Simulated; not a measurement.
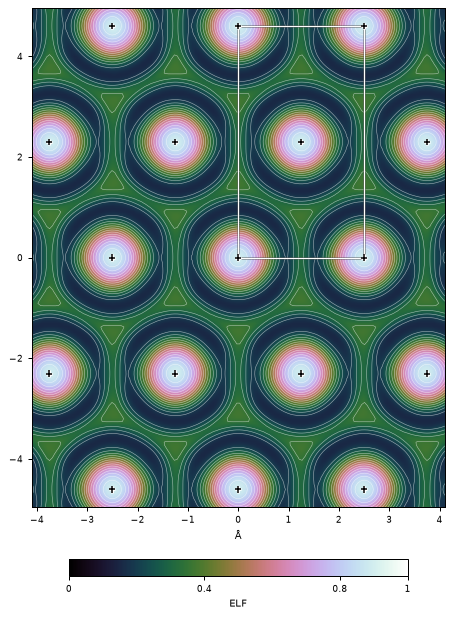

The electron localisation function on a plane through atoms (crosses mark nuclei in the plane).

These are results of DFT, RPBE, plane waves (420 eV) with PAW, scalar-relativistic, not measurements.

Candidates:
A. Fe, a = 2.50 Å, b = 2.50 Å, c = 3.87 Å, α = 90.00°, β = 90.00°, γ = 90.00°. Space group I4/mmm; set up as Fe, fcc; a generated structure, not necessarily the stable one; changed on purpose from its base cell (volume × 1.08); computed pressure about −10 GPa in this cell; spin-polarised.
B. Co, a = 4.00 Å, b = 4.00 Å, c = 2.46 Å, α = 90.00°, β = 90.00°, γ = 120.00°. Space group P6/mmm; set up as Co, omega (AlB2-type); a generated structure, not necessarily the stable one; changed on purpose from its base cell (volume × 1.0); spin-polarised.
C. Be, a = 2.19 Å, b = 2.19 Å, c = 2.19 Å, α = 90.00°, β = 90.00°, γ = 90.00°. Space group Pm-3m; set up as Be, simple cubic; a generated structure, not necessarily the stable one; changed on purpose from its base cell (volume × 1.0).

### Which system is this?

Candidate A: Fe on the (101̄) plane of the cell of the magnetic structure, which holds Fe. Fe–Fe (2.50 Å): the ELF is about 0.30 at the midpoint. Fe–Fe (2.62 Å): the ELF is about 0.30 at the midpoint.

Timing: 3 timed runs behind this (RPBE equation of state) took 0.68 to 23 s of wall time each, on 2 threads of Arm Neoverse V1. Launch command: `dft run input.yaml --threads 2 --pin off --max-ram 5120MiB --backend cpu --events-out ev --progress --plain --runs-dir out`. The hosts were shared with other jobs. The program was a development build.
